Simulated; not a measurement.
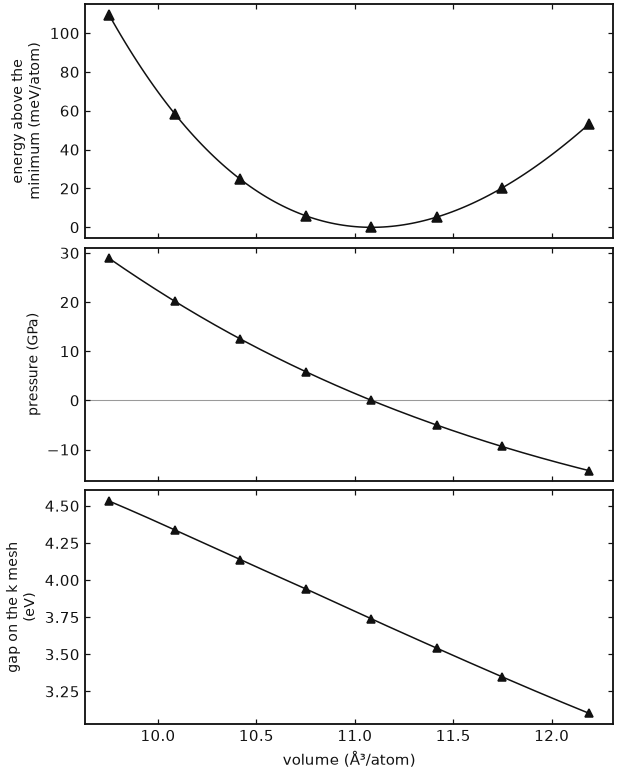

The plot gives the computed energy above the minimum, pressure and gap on the k mesh against volume for AlN, space group P4_2/mnm (No. 136) (cell built by us, not taken from a database).

Cell as given: a = 5.329 Å, b = 5.329 Å, c = 3.122 Å, α = 90.00°, β = 90.00°, γ = 90.00°; 8 atoms.

Calculation: third-order Birch-Murnaghan fit to density functional energies at scaled volumes of the given relaxed cell, shape and atoms relaxed at each volume (as far as symmetry leaves them free); energies count from the fitted minimum; plane waves with PAW datasets, Γ-centred k mesh. Level: PBE, no spin polarisation.

wave cutoff 420 eV; k mesh 4×4×8; occupations Gaussian; smearing width 0.02 eV.

Give the values behind the plot as a table.

```
volume (Å³/atom)  energy above the minimum (meV/atom)  pressure (GPa)  gap on the k mesh (eV)
           9.752                                109.2           28.89                   4.532
          10.085                                 58.5           20.17                   4.338
          10.417                                 24.8           12.52                   4.138
          10.750                                  5.9            5.85                   3.941
          11.082                                  0.0            0.04                   3.740
          11.415                                  5.2           -5.01                   3.542
          11.747                                 20.3           -9.38                   3.349
          12.191                                 53.2          -14.31                   3.102
```

Wall times with 8 atoms in the input, where recorded: PBE cell relaxation, 2.7 s; PBE fixed-volume relaxation (7 runs), 3.9 to 7.4 s each. They ran on 4 threads of Arm Neoverse V2. Launch command: `dft run input.yaml --threads 4 --pin off --max-ram 8192MiB --backend cpu --events-out ev --progress --plain --runs-dir out`. The times give a sense of scale, and aren't a controlled comparison. The hosts were shared, so the times are rough. The program was a development build.
